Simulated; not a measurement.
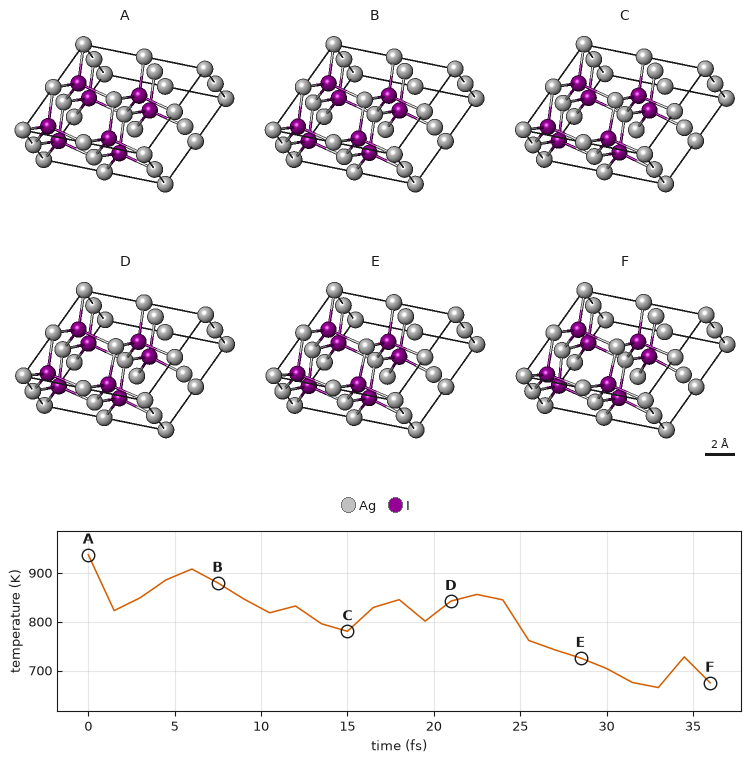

Molecular dynamics of a 16-atom cell of AgI (built on the zincblende type), of which 36 fs are on record. Frames (A at 0 fs, B at 7.5 fs, C at 15 fs, D at 21 fs, E at 28 fs, F at 36 fs) and the history of the run. The picture is a ball-and-stick view of the reduced simulation cell, seen from a free direction. Bonds to atoms that aren't drawn are left out. Lengths and directions refer to the drawn axes.

All numbers below come from DFT, PBEsol, plane waves, PAW. Run with plane-wave cutoff 420 eV; k-point mesh 2 × 2 × 2; Fermi-Dirac smearing 0.086 eV; Langevin thermostat (NVT); set temperature 1000 K; time step 1.5 fs.

Input
```yaml
crystal:
  lattice:
    - [0.0, 6.5771498493, 6.5771498493]
    - [6.5771498493, 0.0, 6.5771498493]
    - [6.5771498493, 6.5771498493, 0.0]
  atoms:
    - { symbol: Ag, position: [0.0, 0.0, 0.0] }
    - { symbol: I, position: [0.125, 0.125, 0.125] }
    - { symbol: Ag, position: [0.0, 0.0, 0.5] }
    - { symbol: I, position: [0.125, 0.125, 0.625] }
    - { symbol: Ag, position: [0.0, 0.5, 0.0] }
    - { symbol: I, position: [0.125, 0.625, 0.125] }
    - { symbol: Ag, position: [0.0, 0.5, 0.5] }
    - { symbol: I, position: [0.125, 0.625, 0.625] }
    - { symbol: Ag, position: [0.5, 0.0, 0.0] }
    - { symbol: I, position: [0.625, 0.125, 0.125] }
    - { symbol: Ag, position: [0.5, 0.0, 0.5] }
    - { symbol: I, position: [0.625, 0.125, 0.625] }
    - { symbol: Ag, position: [0.5, 0.5, 0.0] }
    - { symbol: I, position: [0.625, 0.625, 0.125] }
    - { symbol: Ag, position: [0.5, 0.5, 0.5] }
    - { symbol: I, position: [0.625, 0.625, 0.625] }
kpoints:
  mp_grid: { grid: [2, 2, 2] }
hamiltonian:
  xc: pbesol
scf:
  occupations: { method: fermi_dirac, width: 0.086 }
md:
  ensemble: nvt_langevin
  temperature: 1000
  timestep: 1.5
  n_steps: 40
  initial_velocities: maxwell_boltzmann
  seed: 4019
```

Run as
```bash
dft run input.yaml --threads 4 --pin off --max-ram 3686MiB --backend cpu --events-out ev --progress --plain --runs-dir out
```

Describe the run.

Over the second half the temperature averages 759 K (spread ±69 K). The potential energy still changes at the end, so equilibrium isn't shown. The potential energy in the second half lies on average 22.1 meV per atom above the first frame. In the second half of the run the atoms are, in the root-mean-square, this far from where they began (common drift taken out): Ag 0.13 Å, I 0.08 Å. The run lasts only 36 fs, too short to tell vibration from diffusion. The run was cut off by its time limit after 24 steps.

The PBEsol dynamics run behind this (16 atoms in its input) was stopped at its time limit after 7.6 min of wall time on 4 threads of Arm Neoverse N1, with a peak memory of 2.5 GiB. The host was shared, so the time is rough. The program was a development build.
